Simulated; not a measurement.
Consider NbPd2.

```yaml
crystal:
  lattice:
    - [7.05883, 0.00000, 0.00000]
    - [0.00000, 7.05883, 0.00000]
    - [0.00000, 0.00000, 7.05883]
  atoms:
    - { symbol: Nb, position: [0.50000, 0.00000, 0.00000] }
    - { symbol: Nb, position: [0.00000, 0.50000, 0.00000] }
    - { symbol: Nb, position: [0.00000, 0.00000, 0.50000] }
    - { symbol: Nb, position: [0.50000, 0.50000, 0.50000] }
    - { symbol: Nb, position: [0.75000, 0.25000, 0.25000] }
    - { symbol: Nb, position: [0.25000, 0.75000, 0.25000] }
    - { symbol: Nb, position: [0.25000, 0.25000, 0.75000] }
    - { symbol: Nb, position: [0.75000, 0.75000, 0.75000] }
    - { symbol: Pd, position: [0.12500, 0.12500, 0.12500] }
    - { symbol: Pd, position: [0.62500, 0.62500, 0.12500] }
    - { symbol: Pd, position: [0.62500, 0.12500, 0.62500] }
    - { symbol: Pd, position: [0.12500, 0.62500, 0.62500] }
    - { symbol: Pd, position: [0.12500, 0.37500, 0.37500] }
    - { symbol: Pd, position: [0.62500, 0.87500, 0.37500] }
    - { symbol: Pd, position: [0.62500, 0.37500, 0.87500] }
    - { symbol: Pd, position: [0.12500, 0.87500, 0.87500] }
    - { symbol: Pd, position: [0.37500, 0.37500, 0.12500] }
    - { symbol: Pd, position: [0.87500, 0.87500, 0.12500] }
    - { symbol: Pd, position: [0.87500, 0.37500, 0.62500] }
    - { symbol: Pd, position: [0.37500, 0.87500, 0.62500] }
    - { symbol: Pd, position: [0.37500, 0.12500, 0.37500] }
    - { symbol: Pd, position: [0.87500, 0.62500, 0.37500] }
    - { symbol: Pd, position: [0.87500, 0.12500, 0.87500] }
    - { symbol: Pd, position: [0.37500, 0.62500, 0.87500] }
```

Space group Fd-3m; built by placing these elements on a known structure type; computed pressure about 29 GPa in this cell.

Computed with an electronic-structure code, DFT, PAW plane waves, PBE.

**Predict the electron localisation function between the atoms.**

Pd–Pd (2.50 Å): the ELF is about 0.25 at the midpoint (no shared electron pair shows on this line).
Nb–Pd (2.93 Å): the ELF is about 0.25 at the midpoint; no shared electron pair shows on this line.
Nb–Nb (3.06 Å): the ELF is about 0.40 at the midpoint.

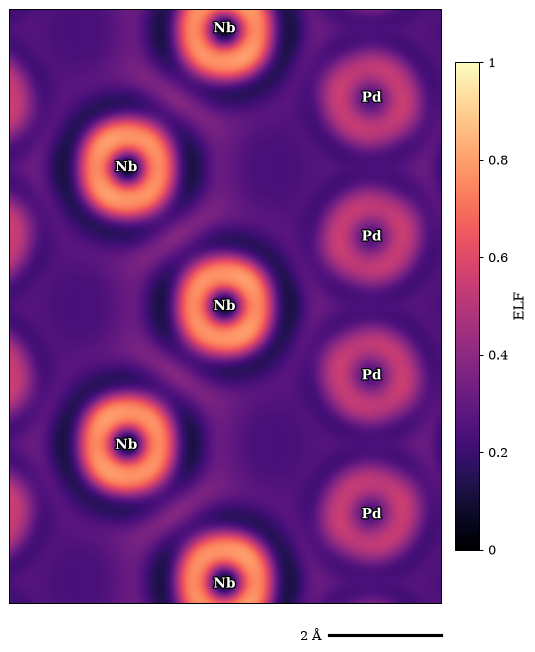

Computed electron localisation function on the (011) plane of the conventional cell. 

Core electrons are frozen (PAW), and the valence fields are smoothed inside the atomic spheres.

The run behind this (6 atoms in its input) took 40 s on one thread (processor not recorded). The program was a development build.
